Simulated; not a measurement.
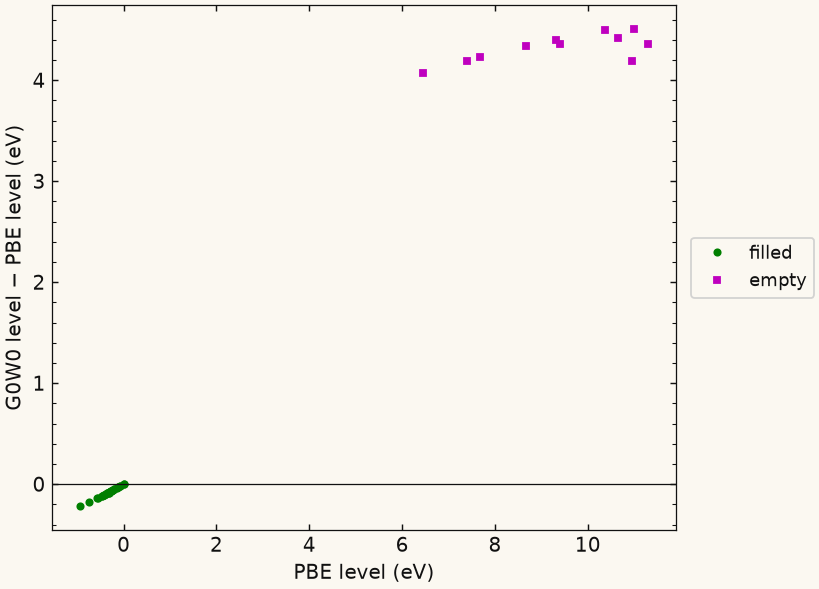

Change of each level from PBE to G0W0 against its PBE energy, both sets counted from their own valence top. Levels over 8 eV under the top or 5 eV above the conduction bottom aren't drawn.

System: rocksalt NaF, space group Fm-3m (No. 225), 2 atoms in the primitive cell, relaxed with r2SCAN; cubic a = 4.594 Å. Starting point: PBE, built-in PAW set, no spin polarisation, no spin-orbit coupling, 6×6×6 k mesh, 420 eV cutoff, fixed occupations. Many-body step: G0W0 with empty bands 72, screening cutoff 120 eV and frequency treatment contour deformation.

**By how much does the gap open?**

Over the k points that were corrected, the smallest gap goes from 6.46 eV in PBE (direct at Γ) to 10.53 eV in G0W0 (direct at Γ), a change of +4.07 eV (+63 %).

**Is the correction a rigid shift of the empty levels?**

Counted from the valence top, the lowest empty level moves by +4.07 eV at Γ, +4.19 eV at L and +3.92 eV at X; over the 15 points that were corrected the shifts run from +3.92 to +4.57 eV: a spread of 0.65 eV on a mean of 4.32 eV, so one scissor shift doesn't describe this level. Only two empty levels a point were corrected, so a higher one could drop under them. At X two empty levels change order: the one that is lowest in PBE moves by +4.68 eV. The top filled level also moves against the valence top, by −0.11 eV at X.

**What are the quasiparticle weights at the band edges?**

The quasiparticle weight (renormalisation factor) lies between 0.81 and 0.90 for the top filled and first empty levels.

```
k point  PBE direct gap (eV)  G0W0 direct gap (eV)
      Γ                 6.46                 10.53
      L                11.22                 15.47
      X                13.79                 17.82
```

Bands, cutoffs and mesh are finite, so these values aren't at the basis limit.

Run time: the run behind this (2 atoms in its input) took 15 s (wall time) on 2 threads of Arm Neoverse V1, with a peak memory of 0.29 GiB. The command was `dft run input.yaml --threads 2 --pin off --max-ram 2211MiB --backend cpu --events-out ev --progress --plain --runs-dir out`. The host was shared, so the time is rough. The program was a development build.
